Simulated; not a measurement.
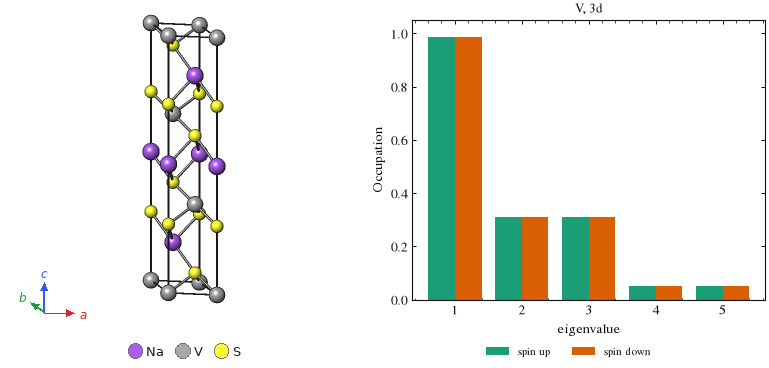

Write a caption with the findings.

Eigenvalues of the local occupation matrix of the d shell (Löwdin-orthogonalised atomic projectors). The structure is drawn too. System: NaVS$_{2}$, space group R-3m (No. 166), 8 atoms in the cell, NaFeO2 type. Computed with an electronic-structure code: DFT LDA+U, scalar-relativistic, plane waves, PAW, Ueff = 7 eV on V d, spin-polarised, 6×6×6 k mesh, 420 eV cutoff, Gaussian smearing of 0.05 eV.

Counting eigenvalues over 0.6 as filled, V has 2 filled d states (d²), 1 up and 1 down; the eigenvalues sum to 3.4. The small eigenvalues come from mixing with neighbours' orbitals.

The run may have settled in a state above the lowest, so this need not be the ground state. Start of the run: total moment locked at zero, no site moments. Such runs often end in metastable states, so this need not be the lowest one. The run started without moments. Moments were held by a constraint, so this isn't a free state.

Time and hardware: the run behind this (8 atoms in its input) took 8.4 s of wall time on 4 threads of AMD EPYC 9R45 (Zen 5), with a peak memory of 1.3 GiB. The host was shared with other jobs. The program was a development build.
